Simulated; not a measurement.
System: Al, space group P6_3/mmc (No. 194).

Structure:
```yaml
crystal:
  lattice:
    - [2.86331, 0.00000, 0.00000]
    - [-1.43165, 2.47970, 0.00000]
    - [0.00000, 0.00000, 9.50161]
  atoms:
    - { symbol: Al, position: [0.00000, 0.00000, 0.00000] }
    - { symbol: Al, position: [0.00000, 0.00000, 0.50000] }
    - { symbol: Al, position: [0.33333, 0.66667, 0.25000] }
    - { symbol: Al, position: [0.66667, 0.33333, 0.75000] }
```

Computed with an electronic-structure code: plane-wave DFT, scalar-relativistic PAW made under PBE with cores redone for the functional, no dispersion; the given relaxed cell is scaled uniformly, energy at zero smearing counts from the unscaled cell, pressure at the given Fermi-Dirac smearing is positive in compression. Level: RPBE, no spin polarisation.

wave cutoff 420 eV; smearing width 0.1 eV; k mesh 14×14×4.

V(given) is 16.87 Å³/atom.

Describe the result: the energy change per atom and pressure against V/V(given). The V/V(given) takes the values 0.88, 0.92, 0.96, 1.00, 1.04, 1.08, 1.12.

A third-order Birch–Murnaghan fit gives V0 = 16.85 Å³/atom, B0 = 74.9 GPa and B′ = 4.6. The energy change per atom is 70.74 meV at V/V(given) 0.88 and 46.70 meV at 1.12; the lowest computed point is at V/V(given) 1.00 (0.00 meV), and no other minimum shows. The pressure falls from 12.75 GPa at V/V(given) 0.88 to −6.49 GPa at 1.12, and changes sign near 1.00.

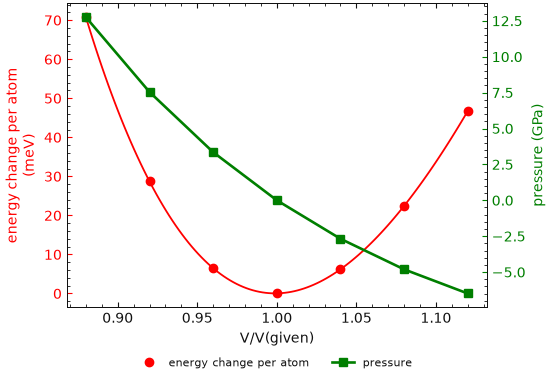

Timing: 7 timed runs behind this (RPBE equation of state; inputs of 4 atoms) took 1.3 to 2.3 s of wall time each (median 1.8 s), on 2 threads of Intel Xeon 6975P-C (Granite Rapids). The hosts were shared, and the program was a development build.
